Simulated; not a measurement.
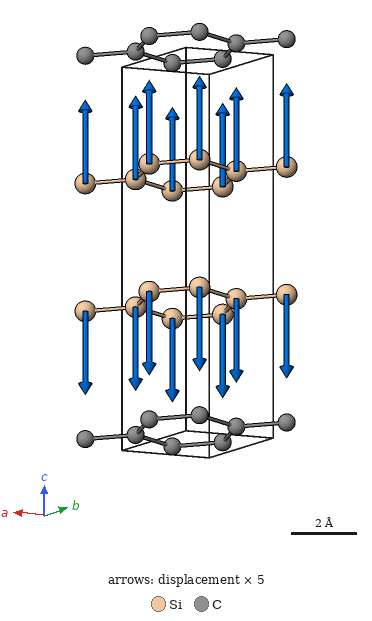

This is a relaxation of crystalline Si₂C (a generated structure, set up in P6/mmm) (coarse preliminary run). The starting structure is drawn; blue arrows show the displacements (the part carried along by the change of the cell is left out), magnified 5 times.

Style: ball-and-stick. Shown: the cell of the calculation, repeated 2 × 2 × 1 with one cell outlined, from a free direction.

Level of theory: DFT PBE, scalar-relativistic, plane waves, PAW.

Input
```yaml
crystal:
  lattice:
    - [2.81559514, 0.0, 0.0]
    - [-1.40779757, 2.43837692, 0.0]
    - [0.0, 0.0, 12.5864962]
  atoms:
    - { symbol: Si, position: [0.33333333, 0.66666667, 0.66666667] }
    - { symbol: Si, position: [0.33333333, 0.66666667, 0.33333333] }
    - { symbol: Si, position: [0.66666667, 0.33333333, 0.66666667] }
    - { symbol: Si, position: [0.66666667, 0.33333333, 0.33333333] }
    - { symbol: C, position: [0.33333333, 0.66666667, 0.0] }
    - { symbol: C, position: [0.66666667, 0.33333333, 0.0] }
basis:
  ecutwfc: 420
kpoints:
  mp_grid: { grid: [6, 6, 2] }
hamiltonian:
  xc: pbe
scf:
  occupations: { method: gaussian, width: 0.1 }
  lower_state_search: "off"
output:
  forces: true
  stress: true
  eigenvalues: true
relax:
  adjacent_minimum: "off"
  f_tol: 0.04
  max_steps: 70
  cell: { stress_tol: 0.4 }
```

Launched with:
```bash
dft run input.yaml --threads 1 --pin off --max-ram 2560MiB --backend cpu --events-out ev --progress --plain --runs-dir out
```

Which element moves most?

Silicon: up to 0.55 Å, against 0.00 Å for carbon.

What happened in the run?

The largest moves relative to the cell, 0.55 Å, are those of Si1, Si2, Si3 and Si4. Si2 goes along −c. C stays in place. The volume changes by +20.0 %, with a = b 2.816 → 4.030 Å (+43.1 %), c 12.586 → 7.373 Å (−41.4 %). Near-neighbour distances that change, for instance: Si1–C5 4.195 → 1.906 Å, Si1–Si1 2.816 → 4.030 Å, Si1–Si3 1.626 → 2.327 Å, C5–C6 1.626 → 2.327 Å. New near contacts form: Si1–C5 (4.20 → 1.91 Å), Si2–C5 (4.20 → 1.91 Å), Si3–C6 (4.20 → 1.91 Å), Si4–C6 (4.20 → 1.91 Å). The space group stays P6/mmm (No. 191). Over 25 accepted moves (27 points after the start) the energy falls by 35.802 eV per cell of the calculation. The largest force component goes from 0.021 to 0.016 eV/Å. The pressure goes from 164.58 to −0.02 GPa. The SCF was repeated twice at an unchanged geometry on a basis and grid sized afresh for the cell, which shifted the energy by 0.766 eV per cell of the calculation at most.

Limits of the set-up: the k-point mesh may be coarse for a cell with partly filled bands.

The PBE cell relaxation behind this (6 atoms in its input) needed 57 s of wall time on one thread of Arm Neoverse V1, with a peak memory of 0.34 GiB. The host was shared, so the time is rough. The program was a development build.
